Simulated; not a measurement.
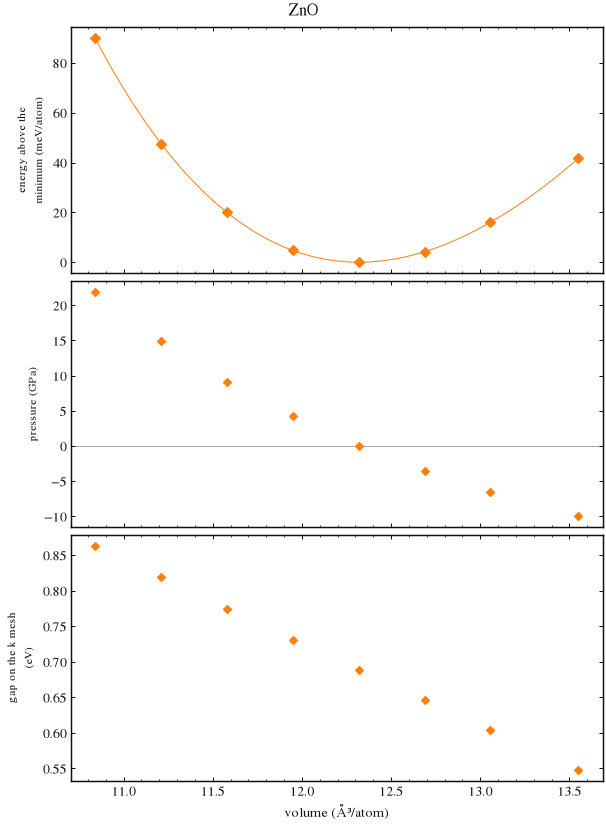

Figure. Energy above the minimum, pressure and gap on the k mesh against volume for ZnO, space group P6_3mc (No. 186) (cell built by us, not taken from a database).

A third-order Birch–Murnaghan fit gives V0 = 12.32 Å³/atom, B0 = 129 GPa and B′ = 4.4. The energy above the minimum is 89.9 meV/atom at volume 10.840 Å³/atom and 41.7 meV/atom at 13.550 Å³/atom; the lowest computed point is at volume 12.318 Å³/atom (0.0 meV/atom), and no other minimum shows. The pressure falls from 21.88 GPa at volume 10.840 Å³/atom to −9.95 GPa at 13.550 Å³/atom, and changes sign near 12.32 Å³/atom. The gap on the k mesh stays open and runs from 0.863 eV at volume 10.840 Å³/atom to 0.548 eV at 13.550 Å³/atom.

How it was computed, with an electronic-structure code: third-order Birch-Murnaghan fit to density functional energies at scaled volumes of the given relaxed cell, shape and atoms relaxed at each volume (as far as symmetry leaves them free); energies count from the fitted minimum; plane waves with PAW datasets, Γ-centred k mesh. Level: PBE, no spin polarisation.

- wave cutoff: 420 eV
- k mesh: 12×12×4
- occupations: Gaussian
- smearing width: 0.02 eV

Cell as given: a = 3.272 Å, b = 3.272 Å, c = 10.630 Å, α = 90.00°, β = 90.00°, γ = 120.00°; 8 atoms.

Wall times with 8 atoms in the input, where recorded: PBE cell relaxation, 5.2 s; PBE fixed-volume relaxation (7 runs), 4.6 to 6.5 s each. They ran on 4 threads of AMD EPYC 9R45 (Zen 5). Launch command: `dft run input.yaml --threads 4 --pin off --max-ram 8192MiB --backend cpu --events-out ev --progress --plain --runs-dir out`. This isn't a like-for-like benchmark. The hosts were shared, and the program was a development build.
